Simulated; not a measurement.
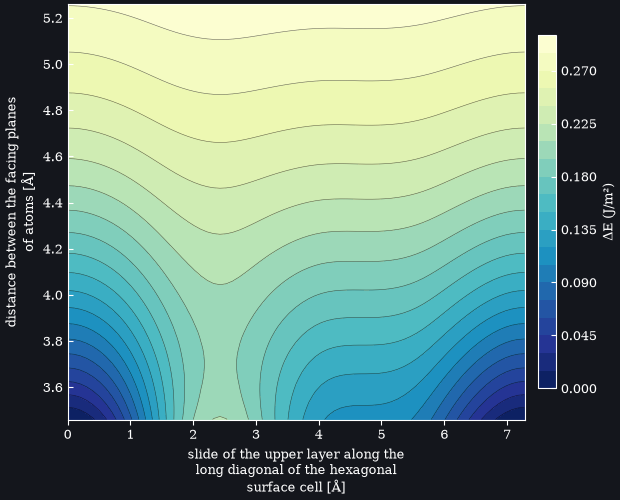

A bilayer of two InP sheets of the honeycomb type, the upper one turned by 180 degrees about the normal (4 atoms in the cell). The upper layer of a bilayer is slid along a line and lifted, both layers rigid. Coordinates scanned: (1) slide of the upper layer along the long diagonal of the hexagonal surface cell, from P4 above In1; (2) distance between the facing planes of atoms. The scan uses a 9 × 6 grid. Points are written as (first, second). Energies are in J/m², from the lowest grid point. These are results of an electronic-structure code, DFT PBE+D3(BJ), scalar-relativistic, plane waves, PAW, not measurements. Settings: cutoff 420 eV, k-mesh 9×9×1, gaussian smearing 0.05 eV, no spin polarisation.

In the figure: filled contours. Between grid points the surface is interpolated.

The lowest grid point is at (0.00 Å, 3.46 Å). It lies at the edge of the scanned range, so the true minimum may lie outside. The highest grid point, (2.43 Å, 5.26 Å), lies 0.293 J/m² above the lowest.

The upper layer is now not turned; all else is set up alike.

How does the landscape change?

The lowest place stays at (0.00 Å, 3.46 Å). The span from the lowest to the highest grid point grows from 0.293 to 0.309 J/m².

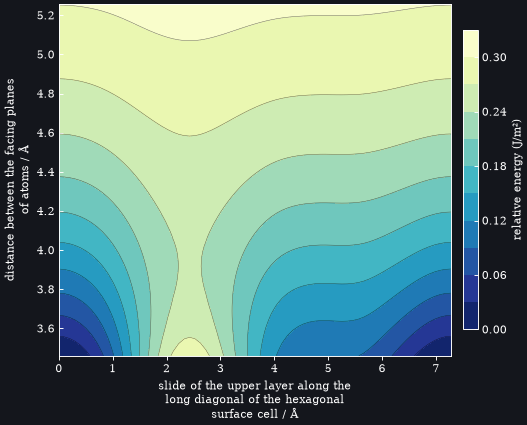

The map after the change, on a colour scale of its own. In the figure: filled contours. Between grid points the surface is interpolated.

PAW datasets: the set soft_1.

Time and hardware: of two timed runs behind this (inputs of 4 atoms), the shorter took 7.2 min of wall time and the longer 14 min, on one thread of Arm Neoverse V1 or Intel Xeon 6975P-C (Granite Rapids). Launch command: `dft run input.yaml --threads 1 --pin off --max-ram 3072MiB --backend cpu --events-out ev --progress --plain --runs-dir out`. The hosts were shared with other jobs. The program was a development build.
